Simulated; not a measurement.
A series of calculations on Si₁₆H

## 1. Relaxation

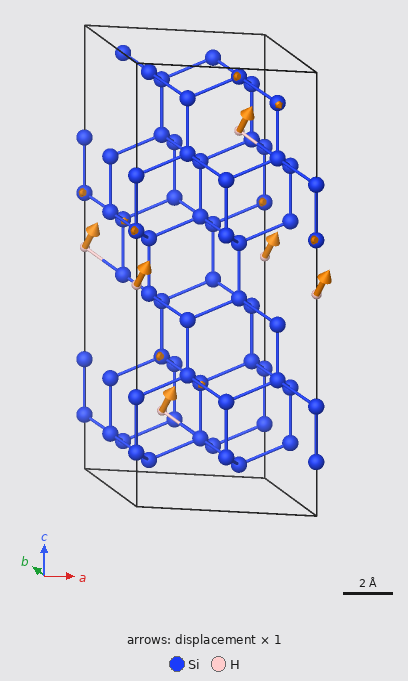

This is a relaxation of a defect cell of composition Si16H (cell charge +1). The starting structure is drawn; orange arrows show the displacements, at their true length.

A ball-and-stick model of the conventional cell (3 times the calculation's cell) (origin shifted), seen slightly off an axis. Lengths and directions refer to the drawn axes.

It is an interstitial H in diamond Si. The run was meant to prepare an end point of a later path (interstitial hop) calculation, from a guessed geometry; whether the relaxed structure still is that end point isn't judged here.

These are results of DFT PBE, scalar-relativistic, plane waves, PAW, not measurements.

The input:
```yaml
crystal:
  lattice:
    - [0.0, 5.43, 5.43]
    - [5.43, 0.0, 5.43]
    - [5.43, 5.43, 0.0]
  atoms:
    - { symbol: Si, position: [0.0, 0.0, 0.0] }
    - { symbol: Si, position: [0.125, 0.125, 0.125] }
    - { symbol: Si, position: [0.0, 0.0, 0.5] }
    - { symbol: Si, position: [0.125, 0.125, 0.625] }
    - { symbol: Si, position: [0.0, 0.5, 0.0] }
    - { symbol: Si, position: [0.125, 0.625, 0.125] }
    - { symbol: Si, position: [0.0, 0.5, 0.5] }
    - { symbol: Si, position: [0.125, 0.625, 0.625] }
    - { symbol: Si, position: [0.5, 0.0, 0.0] }
    - { symbol: Si, position: [0.625, 0.125, 0.125] }
    - { symbol: Si, position: [0.5, 0.0, 0.5] }
    - { symbol: Si, position: [0.625, 0.125, 0.625] }
    - { symbol: Si, position: [0.5, 0.5, 0.0] }
    - { symbol: Si, position: [0.625, 0.625, 0.125] }
    - { symbol: Si, position: [0.5, 0.5, 0.5] }
    - { symbol: Si, position: [0.625, 0.625, 0.625] }
    - { symbol: H, position: [0.3647453, 0.3737347, 0.3792953] }
total_charge: 1
basis:
  ecutwfc: 420.0
kpoints:
  mp_grid: { grid: [2, 2, 2] }
hamiltonian:
  xc: pbe
scf:
  occupations: { method: gaussian, width: 0.02 }
  lower_state_search: "off"
relax:
  f_tol: 0.03
  max_steps: 60
  adjacent_minimum: "off"
```

Launched with:
```bash
dft run input.yaml --threads 1 --pin off --max-ram 3072MiB --backend cpu --events-out ev --progress --plain --runs-dir out
```

> What did the optimiser do to the structure, and how much energy did it gain?

Over 13 geometry steps the energy falls by 1.124 eV per cell of the calculation. Largest force component: 0.36 eV/Å at the start, 0.013 eV/Å at the end. The atom that moves furthest is H17 (1.43 Å along [1 −1 1]). By element the largest moves are H 1.43 Å, Si 0.34 Å. The cell stays as it was. Near-neighbour distances that change, for instance: Si4–H17 2.653 → 1.604 Å, Si7–H17 2.287 → 1.607 Å, Si4–Si7 2.351 → 2.939 Å, Si11–H17 2.344 → 2.668 Å. New near contacts form: Si4–H17 (2.65 → 1.60 Å), Si7–H17 (2.29 → 1.61 Å). Among the angles between lasting bonds that change: Si7–Si16–Si11 109.5° → 95.2°, Si4–Si1–Si6 109.5° → 97.0°, Si4–Si3–Si8 109.5° → 97.9°.

Limits of the set-up: the periodic images lie only 7.7 Å apart, so the values are limited by the cell's size; the cell is charged, on a uniform background, and energies carry no finite-size correction.

## 2. Relaxation

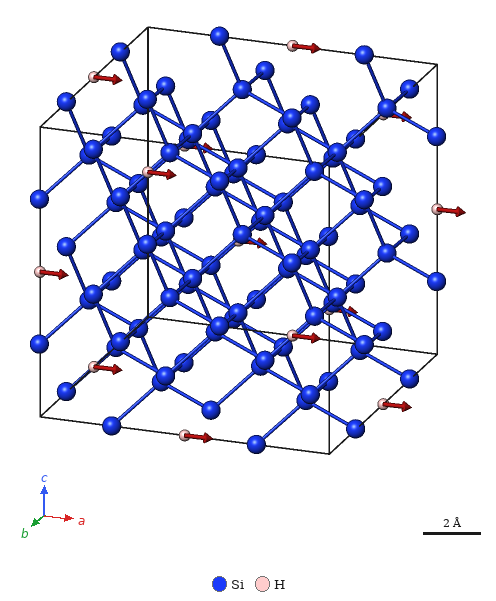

This is a relaxation of a defect cell of composition Si16H (cell charge +1). The starting structure is drawn; red arrows show the displacements, at their true length.

A ball-and-stick model of the conventional cell (4 times the calculation's cell) (origin shifted), seen from a free direction. Lengths and directions refer to the drawn axes.

It is an interstitial H in diamond Si. The run was meant to prepare an end point of a later path (interstitial hop) calculation, from a guessed geometry; whether the relaxed structure still is that end point isn't judged here.

Level of theory: DFT PBE, scalar-relativistic, plane waves, PAW.

Input file:
```yaml
crystal:
  lattice:
    - [0.0, 5.43, 5.43]
    - [5.43, 0.0, 5.43]
    - [5.43, 5.43, 0.0]
  atoms:
    - { symbol: Si, position: [0.0, 0.0, 0.0] }
    - { symbol: Si, position: [0.125, 0.125, 0.125] }
    - { symbol: Si, position: [0.0, 0.0, 0.5] }
    - { symbol: Si, position: [0.125, 0.125, 0.625] }
    - { symbol: Si, position: [0.0, 0.5, 0.0] }
    - { symbol: Si, position: [0.125, 0.625, 0.125] }
    - { symbol: Si, position: [0.0, 0.5, 0.5] }
    - { symbol: Si, position: [0.125, 0.625, 0.625] }
    - { symbol: Si, position: [0.5, 0.0, 0.0] }
    - { symbol: Si, position: [0.625, 0.125, 0.125] }
    - { symbol: Si, position: [0.5, 0.0, 0.5] }
    - { symbol: Si, position: [0.625, 0.125, 0.625] }
    - { symbol: Si, position: [0.5, 0.5, 0.0] }
    - { symbol: Si, position: [0.625, 0.625, 0.125] }
    - { symbol: Si, position: [0.5, 0.5, 0.5] }
    - { symbol: Si, position: [0.625, 0.625, 0.625] }
    - { symbol: H, position: [0.24640896, 0.25260344, 0.25260243] }
total_charge: 1
basis:
  ecutwfc: 420.0
kpoints:
  mp_grid: { grid: [2, 2, 2] }
hamiltonian:
  xc: pbe
scf:
  occupations: { method: gaussian, width: 0.02 }
  lower_state_search: "off"
relax:
  f_tol: 0.03
  max_steps: 60
  adjacent_minimum: "off"
```

Run as
```bash
dft run input.yaml --threads 1 --pin off --max-ram 3072MiB --backend cpu --events-out ev --progress --plain --runs-dir out
```

### Atoms of which element are displaced furthest, and by how much?

Hydrogen: up to 1.08 Å, against 0.14 Å for silicon.

### Describe the change and its energy.

The atom that moves furthest is H17 (1.08 Å along +a). By element the largest moves are H 1.08 Å, Si 0.14 Å. The cell doesn't change. Among the contacts that change: Si7–H17 2.687 → 1.579 Å, Si4–H17 2.335 → 2.035 Å, Si4–Si7 2.351 → 2.473 Å, Si11–Si12 2.351 → 2.335 Å. New near contacts form: Si7–H17 (2.69 → 1.58 Å). Among the angles between lasting bonds that change: Si4–Si1–Si6 109.5° → 101.4°, Si2–Si1–Si10 109.5° → 113.8°, Si1–Si4–Si7 109.5° → 105.8°. The energy falls by 0.774 eV per cell of the calculation in 11 accepted moves (13 points after the start). The largest force component goes from 0.3 to 0.0088 eV/Å. The line search rejected the trial step at point 7 of the run, counted from 0. 1 step only repeated the SCF at the same geometry. Cost: 58 s on 1 thread of Intel(R) Xeon(R) Platinum 8259CL CPU @ 2.50GHz (Skylake/Cascade Lake), on a shared host, peak memory 0.58 GiB.

Limits of the set-up: the k-point mesh may be coarse for a cell with partly filled bands; the periodic images lie only 7.7 Å apart, so the values are limited by the cell's size; the cell is charged, on a uniform background, and energies carry no finite-size correction.

## 3. Path

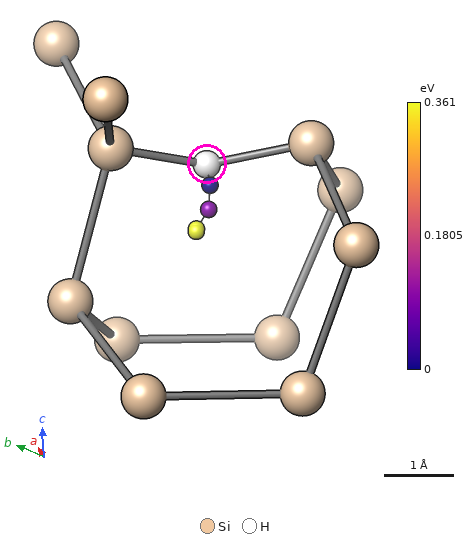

A nudged-elastic-band calculation for Si with an interstitial H (17 atoms in the cell, charge +1). Images are numbered from 0 (start) to 4 (end). The start is drawn whole; smaller spheres mark the moving atoms (H) in the later images, joined by lines and coloured by the energy of the image relative to the start. The picture is a ball-and-stick view of the atoms within 3.5 Å of the middle of the path, seen from a free direction. The moving atom is ringed, with any periodic copies. Bonds to atoms that aren't drawn are left out.

The calculation used DFT PBE, scalar-relativistic, plane waves, PAW.

Input file:
```yaml
crystal:
  lattice:
    - [0.0, 5.43, 5.43]
    - [5.43, 0.0, 5.43]
    - [5.43, 5.43, 0.0]
  atoms:
    - { symbol: Si, position: [0.00383341, 0.01977342, -0.00570621] }
    - { symbol: Si, position: [0.13992239, 0.13847448, 0.11234723] }
    - { symbol: Si, position: [0.00507519, 0.01438461, 0.48533667] }
    - { symbol: Si, position: [0.15829748, 0.08161651, 0.63008113] }
    - { symbol: Si, position: [0.00704659, 0.5114047, -0.00791757] }
    - { symbol: Si, position: [0.13538498, 0.64538499, 0.10299294] }
    - { symbol: Si, position: [0.00208363, 0.5504033, 0.47370605] }
    - { symbol: Si, position: [0.13677551, 0.64013861, 0.61885432] }
    - { symbol: Si, position: [0.51195945, 0.00240777, -0.00649493] }
    - { symbol: Si, position: [0.63098349, 0.12578631, 0.12351888] }
    - { symbol: Si, position: [0.53129026, -0.0240669, 0.49688486] }
    - { symbol: Si, position: [0.6320935, 0.12419357, 0.62109618] }
    - { symbol: Si, position: [0.50879977, 0.49934642, 0.00230555] }
    - { symbol: Si, position: [0.6347083, 0.62998125, 0.118106] }
    - { symbol: Si, position: [0.51005971, 0.49758865, 0.49037155] }
    - { symbol: Si, position: [0.63964896, 0.60114067, 0.62974647] }
    - { symbol: H, position: [0.1767827, 0.31577635, 0.49406618] }
total_charge: 1
basis:
  ecutwfc: 420.0
kpoints:
  mp_grid: { grid: [2, 2, 2] }
hamiltonian:
  xc: pbe
scf:
  occupations: { method: gaussian, width: 0.02 }
  lower_state_search: "off"
neb:
  images: 3
  f_tol: 0.05
  initial_path: idpp
  max_iterations: 37
  final_atoms:
    - { symbol: Si, position: [-0.00411829, 0.00395618, 0.00395618] }
    - { symbol: Si, position: [0.13329197, 0.12162489, 0.12162489] }
    - { symbol: Si, position: [0.00609511, -0.00850168, 0.49651845] }
    - { symbol: Si, position: [0.13228549, 0.1034225, 0.63166859] }
    - { symbol: Si, position: [0.00609511, 0.49651845, -0.00850168] }
    - { symbol: Si, position: [0.13228549, 0.63166859, 0.1034225] }
    - { symbol: Si, position: [0.00218755, 0.49784158, 0.49784158] }
    - { symbol: Si, position: [0.14230209, 0.61534292, 0.61534292] }
    - { symbol: Si, position: [0.50597354, -0.00612104, -0.00612104] }
    - { symbol: Si, position: [0.62313136, 0.12164228, 0.12164228] }
    - { symbol: Si, position: [0.50553856, -0.00834034, 0.49654104] }
    - { symbol: Si, position: [0.6337504, 0.11251488, 0.6198242] }
    - { symbol: Si, position: [0.50553856, 0.49654104, -0.00834034] }
    - { symbol: Si, position: [0.6337504, 0.6198242, 0.11251488] }
    - { symbol: Si, position: [0.51338262, 0.48677943, 0.48677943] }
    - { symbol: Si, position: [0.62709529, 0.61546681, 0.61546681] }
    - { symbol: H, position: [0.14782371, 0.35242225, 0.35242225] }
  order_check: true
```

Command:
```bash
dft run input.yaml --threads 1 --pin off --max-ram 3072MiB --backend cpu --events-out ev --progress --plain --runs-dir out
```

Describe the path and its energy.

The H atom travels furthest, 1.09 Å from end to end, along [−1 1 −3], on a path that bends up to 0.18 Å away from the straight line. No barrier shows: the energy is highest at the end, and the end lies 0.36 eV above the start. The band converged in 14 iterations. The largest component of the band force went from 0.91 to 0.037 eV/Å.

Limits of the set-up: the k-point mesh may be coarse for a cell with partly filled bands; the periodic images lie only 7.7 Å apart, so the values are limited by the cell's size; the cell is charged, on a uniform background, and energies carry no finite-size correction.

The run took 8.2 min on 1 thread of Intel(R) Xeon(R) Platinum 8259CL CPU @ 2.50GHz (Skylake/Cascade Lake) (shared host), peak memory 0.84 GiB.
